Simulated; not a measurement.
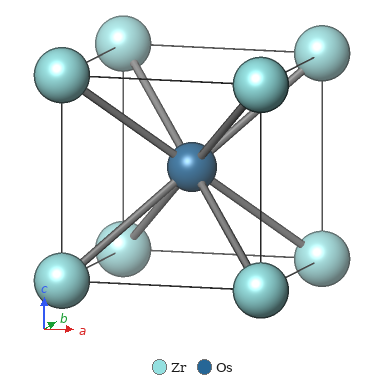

System: ZrOs, space group Pm-3m (No. 221) (cell built by us, not taken from a database). The picture shows the conventional cell.

Starting cell:
```
Zr Os
1.0
     3.24613    0.00000    0.00000
     0.00000    3.24613    0.00000
     0.00000    0.00000    3.24613
Zr Os
1 1
Direct
  0.00000 0.00000 0.00000
  0.50000 0.50000 0.50000
```

One of the inputs:
```
crystal:
  lattice:
    - [3.2461279246, 0.0, 0.0]
    - [0.0, 3.2461279246, 0.0]
    - [0.0, 0.0, 3.2461279246]
  atoms:
    - { symbol: Zr, position: [0.0, 0.0, 0.0] }
    - { symbol: Os, position: [0.5, 0.5, 0.5] }
basis:
  ecutwfc: 420
  ecutrho_ratio: 4
kpoints:
  mp_grid: { grid: [10, 10, 10] }
  band_path:
    path:
      - [[0.0, 0.0, 0.0], [0.0, 0.5, 0.0], [0.5, 0.5, 0.0], [0.0, 0.0, 0.0], [0.5, 0.5, 0.5], [0.0, 0.5, 0.0]]
      - [[0.5, 0.5, 0.5], [0.5, 0.5, 0.0]]
    npoints: 14
hamiltonian:
  xc: pbesol
scf:
  occupations: { method: gaussian, width: 0.05 }
  n_extra_bands: 13
output:
  forces: true
  stress: true
  eigenvalues: true
  populations: true
  dos: { projected: true, de: 0.02, nscf_kmesh: { grid: [15, 15, 15] } }
  bader: false
  write_density: true
  write_potential: true
  elf: true
  volumetric_format: npy
```

Command:
```bash
dft run input.yaml --threads 4 --pin off --max-ram 4096MiB --backend cpu --events-out ev --progress --plain --runs-dir out
```

Computed with an electronic-structure code: plane-wave density functional theory, PAW datasets, Gaussian smearing 0.05 eV: equation of state, the given cell scaled in volume with shape and atoms relaxed at each volume; third-order Birch-Murnaghan fit. Level: PBEsol, no spin polarisation.

```csv
setting,value
PAW set,soft_2
wave cutoff,420 eV
k mesh,10×10×10
symmetry use,detected
```

V(given) is 17.10 Å³/atom.

What does the calculation give for the energy above the given cell and pressure against V/V(given)? The V/V(given) takes the values 0.96, 0.98, 1.00, 1.02, 1.04.

A third-order Birch–Murnaghan fit gives V0 = 17.10 Å³/atom, B0 = 228 GPa and B′ = 4.7. The energy above the given cell is 21.03 meV/atom at V/V(given) 0.96 and 18.17 meV/atom at 1.04; the lowest computed point is at V/V(given) 1.00 (0.00 meV/atom), and no other minimum shows. The pressure falls from 10.1 GPa at V/V(given) 0.96 to −8.2 GPa at 1.04, and changes sign near 1.00. The solid is metallic at every point.

```json
{"V/V(given)": "0.96", "energy above the given cell (meV/atom)": "21.03", "pressure (GPa)": "10.1"}
{"V/V(given)": "0.98", "energy above the given cell (meV/atom)": "5.05", "pressure (GPa)": "4.8"}
{"V/V(given)": "1.00", "energy above the given cell (meV/atom)": "0.00", "pressure (GPa)": "0.0"}
{"V/V(given)": "1.02", "energy above the given cell (meV/atom)": "4.73", "pressure (GPa)": "-4.3"}
{"V/V(given)": "1.04", "energy above the given cell (meV/atom)": "18.17", "pressure (GPa)": "-8.2"}
```

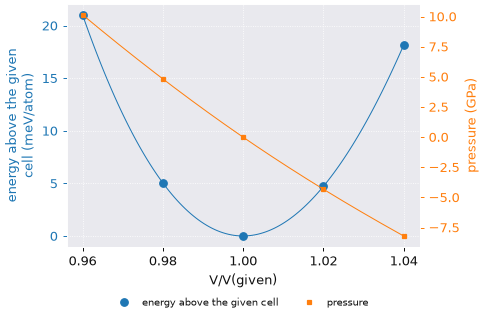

Cost: 5 of the runs behind this (PBEsol single point; inputs of 2 atoms) needed 1.2 to 4.2 s of wall time each (median 1.2 s), on 4 threads of Arm Neoverse N1. The hosts were shared, so the times are rough. The program was a development build.
